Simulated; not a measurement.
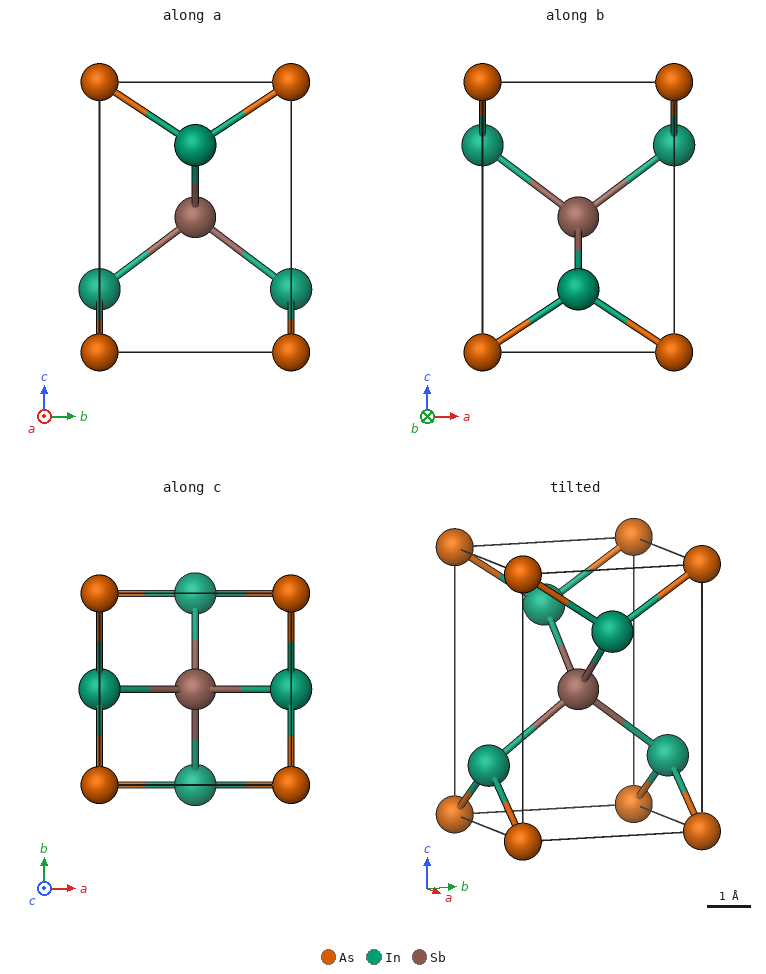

An orthographic ball-and-stick view of the structure, along the a axis, along the b axis, along the c axis and slightly off an axis. The conventional unit cell is outlined; an atom on or near a face, edge or corner is repeated at each equivalent position.

Lattice parameters: a = 4.540 Å, b = 4.540 Å, c = 6.405 Å, α = 90.00°, β = 90.00°, γ = 90.00°. Put a along x and b in the xy plane.

Question: Put the structure into a POSCAR file, with free fractional coordinates to two decimals.

Answer:
```
As In Sb
1.0
     4.540    0.000    0.000
     0.000    4.540    0.000
     0.000    0.000    6.405
As In Sb
1 2 1
Direct
  0.00 0.00 0.00
  0.00 0.50 0.77
  0.50 0.00 0.23
  0.50 0.50 0.50
```

Provenance: a structure type filled with these elements by a generator (whether the compound takes this form wasn't checked). The picture shows the end point of a geometry optimisation with the program, DFT, PBE, plane waves, PAW.

Time and hardware: the PBE relaxation behind this (4 atoms in its input) took 34 s (wall time) on 2 threads (processor not recorded). The command was `dft run input.yaml --threads 2 --pin off --max-ram 2211MiB --backend cpu --events-out ev --progress --plain --runs-dir out`. The program was a development build.
